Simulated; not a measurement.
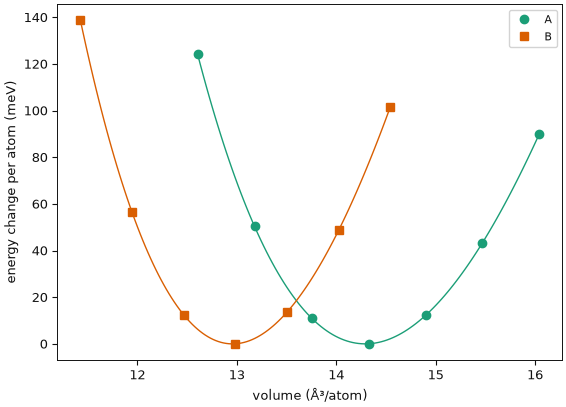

The figure compares two calculations of the energy against volume, each curve from its own zero. The first is for V, space group Fm-3m (No. 225).

The cell holds 1 atom.

Computed with an electronic-structure code: plane-wave DFT, scalar-relativistic PAW made under PBE with cores redone for the functional, no dispersion; the given relaxed cell is scaled uniformly, energy at zero smearing counts from the unscaled cell, pressure at the given Fermi-Dirac smearing is positive in compression. Level: LDA, no spin polarisation.

wave cutoff 420 eV; smearing width 0.1 eV; k mesh 16×16×16.

In the second, the level changes from LDA to BLYP, each curve being scaled from that level's own relaxed cell.

Question: Which of A and B is the second calculation, and what did the change do?

Answer: A. The equilibrium volume rises from 12.96 to 14.29 Å³/atom (+10 %) and the bulk modulus falls from 202 to 163 GPa (−19 %). As usual, the local density approximation binds more tightly than this gradient-corrected functional.

V0 and the bulk modulus come from third-order Birch–Murnaghan fits.

Timing: 14 timed runs behind this took 0.75 to 1.5 s of wall time each (median 1.1 s), on 2 threads (processor not recorded). The program was a development build.
